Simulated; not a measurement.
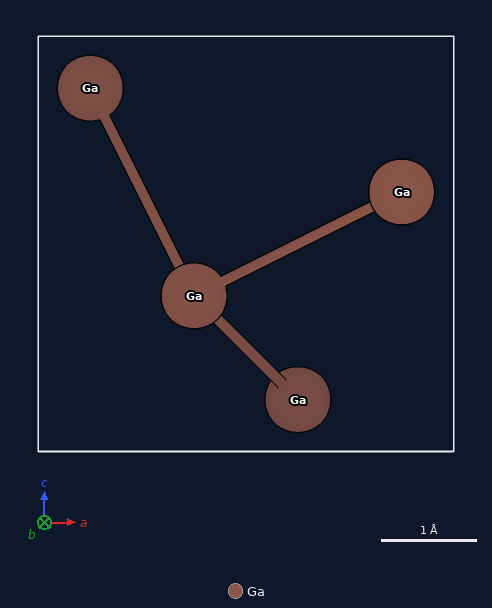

Normal modes of a crystal of Ga (a generated structure), at the zone centre. Style: ball-and-stick. Shown: the cell of the calculation, along the b axis.

These are results of DFT PBE, scalar-relativistic, plane waves, PAW, not measurements.

Input
```yaml
crystal:
  lattice:
    - [4.37000636, 0.0, 0.0]
    - [0.0, 4.37000636, 0.0]
    - [0.0, 0.0, 4.37000636]
  atoms:
    - { symbol: Ga, position: [0.875, 0.125, 0.625] }
    - { symbol: Ga, position: [0.375, 0.375, 0.375] }
    - { symbol: Ga, position: [0.125, 0.625, 0.875] }
    - { symbol: Ga, position: [0.625, 0.875, 0.125] }
basis:
  ecutwfc: 420
kpoints:
  mp_grid: { grid: [10, 10, 10] }
hamiltonian:
  xc: pbe
scf:
  occupations: { method: fermi_dirac, width: 0.15 }
output:
  eigenvalues: true
phonons:
  method: dfpt
  eigenvectors: true
  qmesh: [2, 2, 2]
  temperatures: { t_max: 1000, t_step: 100 }
  qpath:
    path:
      - [[0.0, 0.0, 0.0], [0.0, 0.5, 0.0], [0.5, 0.5, 0.0], [0.0, 0.0, 0.0], [0.5, 0.5, 0.5], [0.0, 0.5, 0.0]]
      - [[0.5, 0.5, 0.5], [0.5, 0.5, 0.0]]
    npoints: 8
```

Command:
```bash
dft run input.yaml --threads 1 --pin off --max-ram 2560MiB --backend cpu --events-out ev --progress --plain --runs-dir out
```

The frequencies depend somewhat on the k-mesh and the smearing.

Question: Give the spectrum at this point.

Answer: The calculation's cell holds 4 atoms, so there are 9 optical modes, in 4 levels. The optical modes span A₂ + E + T₁ + T₂. The lowest is so near zero that its sign isn't certain.

| level | symmetry | frequency (cm⁻¹) | activity |
| --- | --- | --- | --- |
| 1 | A₂ | 14i | silent |
| 2 | E | 86 | Raman-active |
| 3 | T₁ | 126 | infrared-active |
| 4 | T₂ | 181 | Raman-active |

In this calculation the crystal has no gap, so free carriers would screen its infrared response.

The modes drawn as arrows (one member of each degenerate set):

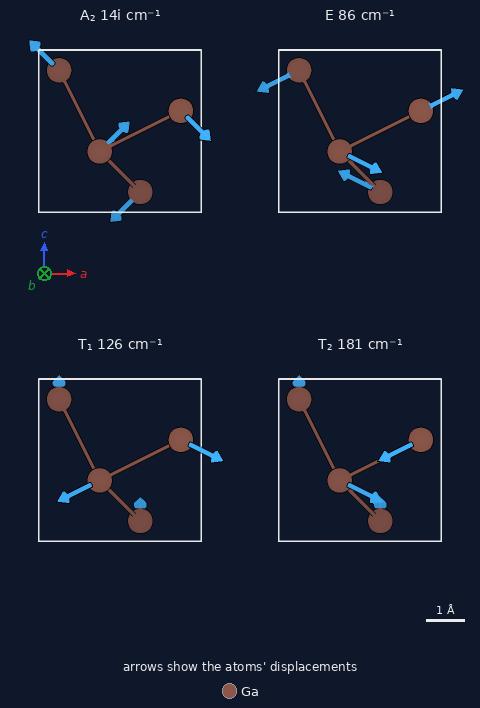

The PBE phonon run behind this took 17 min of wall time on one thread of Arm Neoverse V2, with a peak memory of 2.2 GiB. The host was shared, and the program was a development build.
